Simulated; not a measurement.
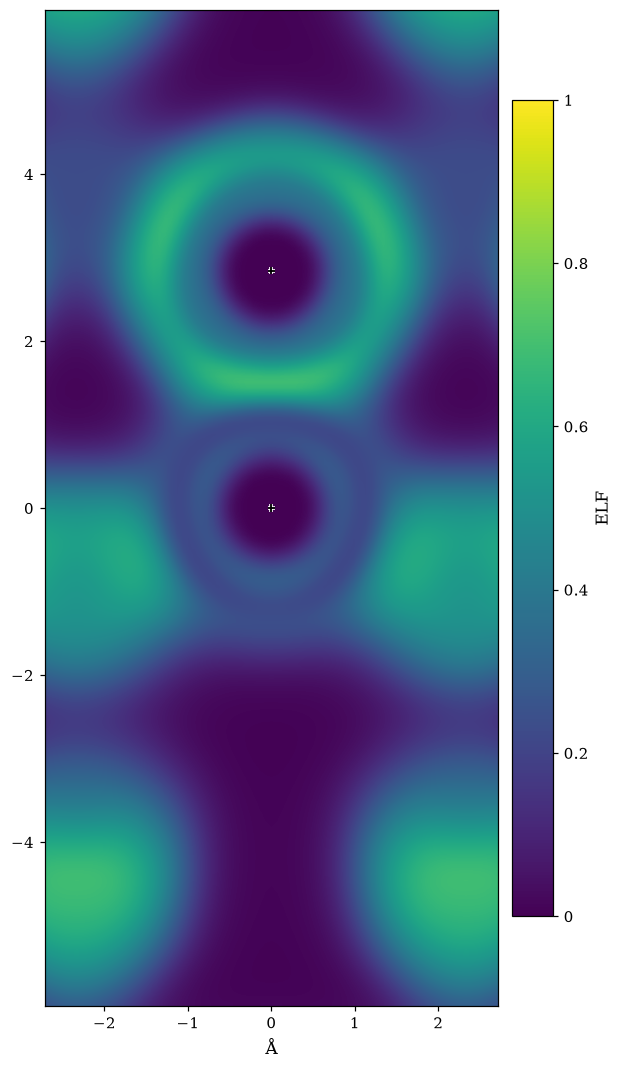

The electron localisation function on a plane through atoms (crosses mark nuclei in the plane).

All numbers below come from DFT, r2SCAN with spin-orbit coupling, plane waves, PAW.

Candidates:
A. InSb, a = 4.73 Å, b = 4.73 Å, c = 11.22 Å, α = 90.00°, β = 90.00°, γ = 120.00°. Space group R3m; started from the zincblende prototype, which need not be the ambient phase; changed on purpose from its base cell (epitaxial 111 strain +2.0%).
B. Ge, a = 4.00 Å, b = 4.00 Å, c = 6.86 Å, α = 90.00°, β = 90.00°, γ = 120.00°. Space group P6₃/mmc; started from the lonsdaleite (2H) prototype, which need not be the ambient phase; changed on purpose from its base cell (uniaxial z strain +4.0%); computed pressure about −2 GPa in this cell.

**Which candidate gave the map?**

Candidate A: InSb on the (100) plane of the conventional cell, which holds In and Sb. In–Sb (2.85 Å): the ELF peaks at about 0.70 between the atoms.

Of two timed runs behind this (inputs of 2 to 4 atoms), the shorter took 6 s of wall time and the longer 7.1 s, on one NVIDIA H100 GPU, with 2 threads of AMD EPYC 7R13 (Zen 3). The hosts were shared, so the times are rough. The program was a development build.
